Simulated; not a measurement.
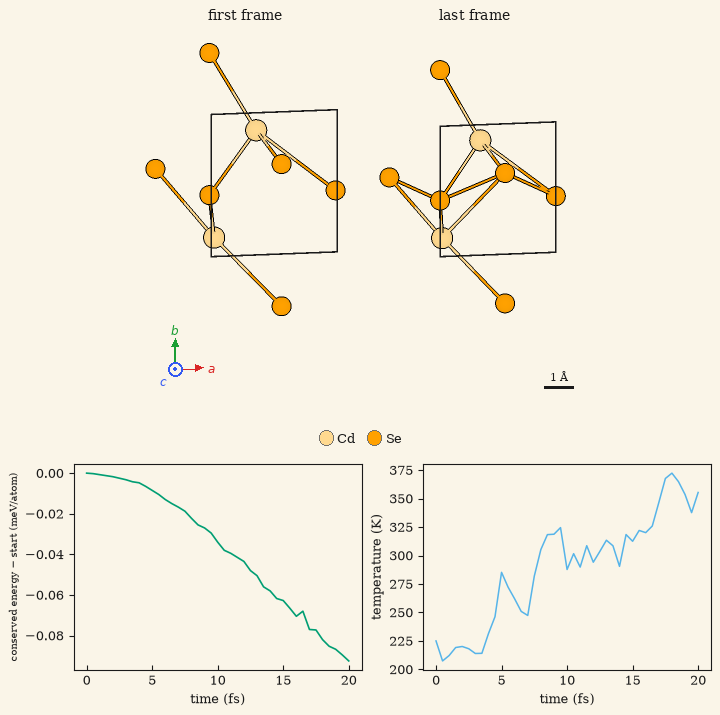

A Born-Oppenheimer molecular dynamics run of an amorphous cell of composition CdSe (4 atoms in the cell), 20 fs long. A ball-and-stick model of the reduced simulation cell, seen along the c axis. Bonds to atoms that aren't drawn are left out. Lengths and directions refer to the drawn axes.

Level of theory: DFT, PAW plane waves, PBE. Set-up: plane-wave cutoff 420 eV; k-point mesh 3 × 3 × 3; Fermi-Dirac smearing 0.05 eV; Langevin thermostat and barostat (NPT); set temperature 300 K; time step 0.5 fs; target pressure 1 GPa.

### Check the integration.

The conserved quantity stays between −0.092 and 0 meV per atom of its start. A straight-line fit has a slope that amounts to −0.1 meV per atom over 20 fs (0.3 % of the mean kinetic energy), and the ripple about it is under 0.1 % of the kinetic energy's fluctuation. With a drift under 2 % and a ripple under 7 %, the integration is accurate. The mean temperature in the second half is 324 K (standard deviation 26 K). The potential energy still changes at the end, so equilibrium isn't shown. The pressure hasn't settled at its target of 1.0 GPa. The potential energy in the second half lies on average 131 meV per atom below the first frame. The mean pressure there is −1.7 GPa. The volume ends −22.9 % from the start.

Limits of the set-up: the k-point mesh may be coarse for a cell with partly filled bands; the periodic images lie only 4.9 Å apart, so the values are limited by the cell's size.

Time and hardware: the run behind this (4 atoms in its input) needed 93 s on 2 threads of Arm Neoverse V2. Command: `dft run input.yaml --threads 2 --pin off --max-ram 2560MiB --backend cpu --events-out ev --progress --plain --runs-dir out`. The host was shared, and the program was a development build.
